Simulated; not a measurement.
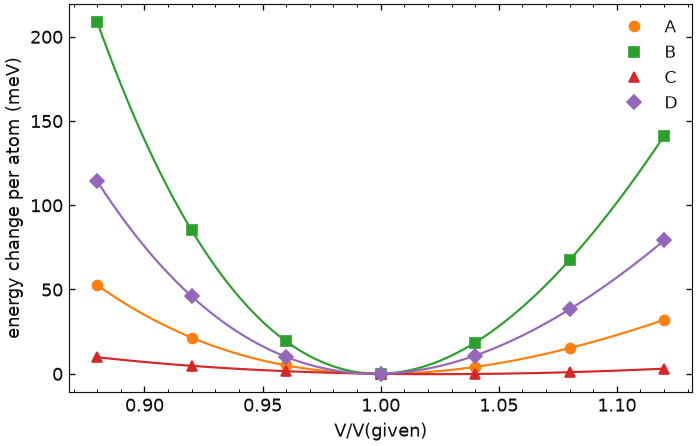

The figure shows the energy change per atom against V/V(given), with one curve for each element, for Cu, Fe, Na and Re (all in space group Fd-3m (No. 227)). The labels are replaced by letters.

Computed with an electronic-structure code: plane-wave DFT, scalar-relativistic PAW made under PBE with cores redone for the functional, no dispersion; the given relaxed cell is scaled uniformly, energy at zero smearing counts from the unscaled cell, pressure at the given Fermi-Dirac smearing is positive in compression. Level: BLYP, no spin polarisation.

wave cutoff 420 eV; smearing width 0.1 eV.

> Which letter stands for which compound?

A: Cu; B: Re; C: Na; D: Fe.

Note: held non-magnetic: a magnetic state may lie lower (Fe).

Cost: 28 timed runs behind this (BLYP equation of state; inputs of 2 atoms) took 0.74 to 2.6 s of wall time each (median 1.2 s), on 2 threads of various AMD EPYC and Intel Xeon processors. The hosts were shared, and the program was a development build.
